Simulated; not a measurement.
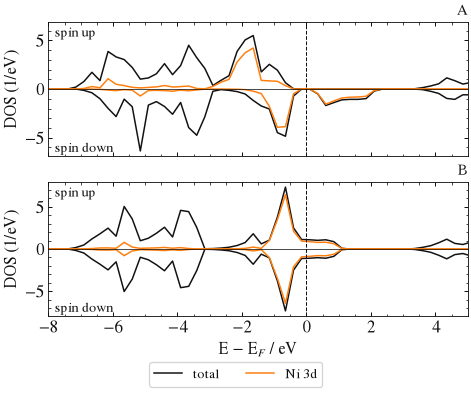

Spin-resolved densities of states of TlNiF3, space group Pm-3m (No. 221), 5 atoms in the cell, a structure borrowed from another compound, in two magnetic states on the same cell (spin down negative; each from its own Fermi level; a run without spin polarisation is drawn as two equal halves). DFT with PBE, PAW plane waves, spin-polarised, 6×6×6 k mesh, 420 eV cutoff, Fermi-Dirac smearing of 0.1 eV.

Which panel is which state: non-magnetic and ferromagnetic?

Answer. A is ferromagnetic (net moment 2.0 μB, local moments 2.0 μB in all, gap 0.68 eV); B is non-magnetic (metal). Unequal spin channels mark a net moment; equal ones mean that moments cancel or are absent.

Which of these states is lowest in energy?

Answer. The ferromagnetic one; the non-magnetic state lies 91 meV an atom higher. Other orders weren't compared here.

The structure was built from a prototype or by substitution, so it need not be a known phase. Spin-orbit coupling is left out, which matters for Tl.

Of two timed runs behind this (inputs of 5 atoms), the shorter took 27 s of wall time and the longer 37 s, on one thread (processor not recorded). The program was a development build.
